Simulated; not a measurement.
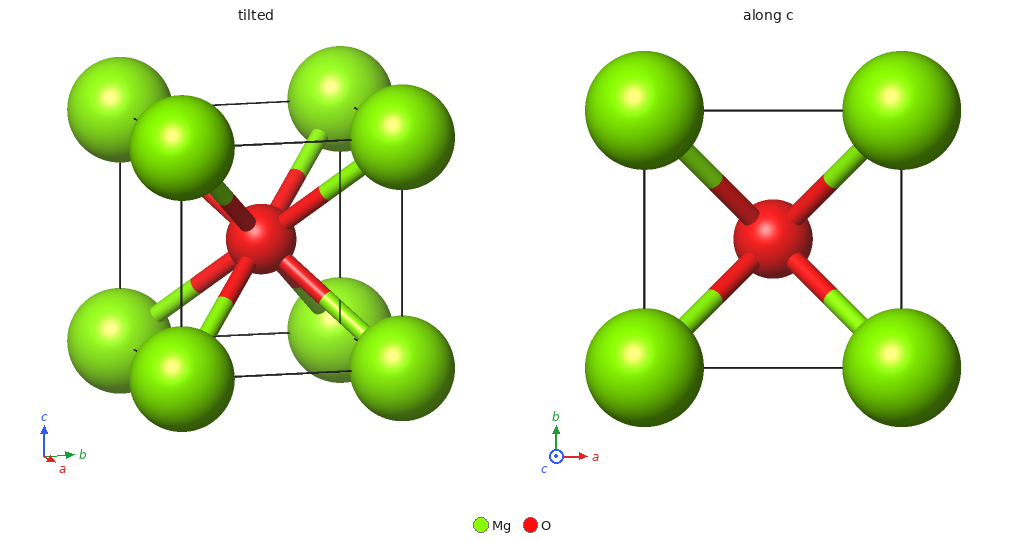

Shown here is a ball-and-stick view of the crystal, taken slightly off an axis and along the c axis. The frame is the unit cell; atoms at its boundary are shown with their periodic copies.

MgO, a = 2.54 Å, b = 2.54 Å, c = 2.60 Å, α = 90.00°, β = 90.00°, γ = 90.00°.

Level of theory and settings: DFT, r2SCAN, plane waves, PAW, E_cut = 500 eV, a 10×10×10 grid in reciprocal space, no spin polarisation.

### Classify it as metallic or gapped, with the value.

An insulator at this level, with a gap of 4.10 eV, indirect; the smallest direct gap is 5.19 eV.

### Under what pressure is the structure?

The computed pressure is 13.4 GPa (compressed: it would expand). The stress isn't hydrostatic: its largest component is 20.1 GPa in size.

Starting structure: a structure type filled with these elements by a generator (whether the compound takes this form wasn't checked). The cell was then strained or its atoms displaced on purpose. It went into a calculation with the program.

At this level of theory the cell isn't at rest (compressed, at 13 GPa), so its distances can differ from those at equilibrium, the more so the softer the solid.

Cost: the r2SCAN single point behind this (2 atoms in its input) needed 1.3 s of wall time on 4 threads of Arm Neoverse V1. The command was `dft run input.yaml --threads 4 --pin off --max-ram 3686MiB --backend cpu --events-out ev --progress --plain --runs-dir out`. The host was shared, and the program was a development build.
